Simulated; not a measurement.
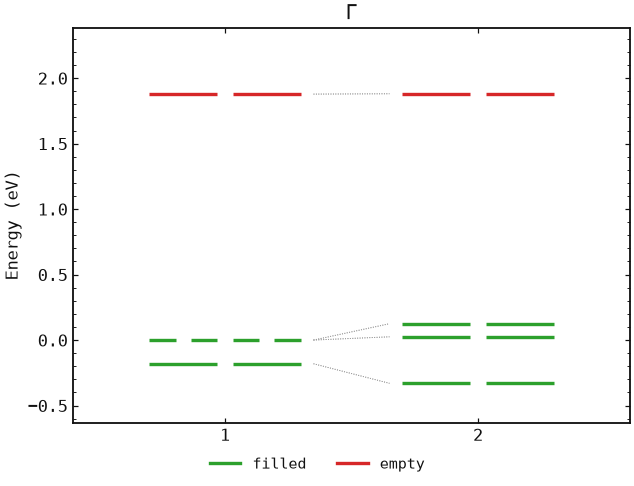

Levels at Γ, each bar one state with spin counted. Zero is the valence top without spin-orbit coupling, and the two sets are aligned on the mean of the six top valence states at Γ.

System: tetragonally strained zincblende ZnSe, space group I-4m2 (No. 119), 2 atoms in the primitive cell, relaxed with r2SCAN, then under −2 % epitaxial xy strain; a = 3.926 Å, c = 5.796 Å (tetragonal axes). Run without spin-orbit coupling: r2SCAN, built-in PAW set, 8×8×8 k mesh, 500 eV cutoff, fixed occupations. Run with it: r2SCAN, built-in PAW set, 8×8×8 k mesh, 500 eV cutoff, Fermi-Dirac smearing of 0.02 eV. Neither carries moments.

Which column includes spin-orbit coupling?

Answer. Column 2: it splits levels that are degenerate in column 1.

How does spin-orbit coupling change the valence top at Γ?

Answer. Without it a twofold level lies 0.181 eV above a single one. The coupling mixes them into three pairs, the lower two 0.100 and 0.455 eV under the top one.

What happens to the direct gaps?

Answer. The vertical gap goes from 1.88 to 1.76 eV at Γ.

And the smallest gap over all k points computed?

Answer. It narrows from 1.88 eV (valence top at Γ, conduction bottom at Γ) to 1.76 eV.

The PAW data sets were made with another functional. LDA, GGA and most meta-GGA functionals understate gaps.

Of two timed runs behind this (inputs of 2 atoms), the shorter needed 6.5 s of wall time and the longer 73 s, on 2 threads of AMD EPYC 7R13 (Zen 3), plus one NVIDIA H100 GPU for one of the runs. Of these: r2SCAN single point, 6.5 s on 2 threads. The hosts were shared, and the program was a development build.
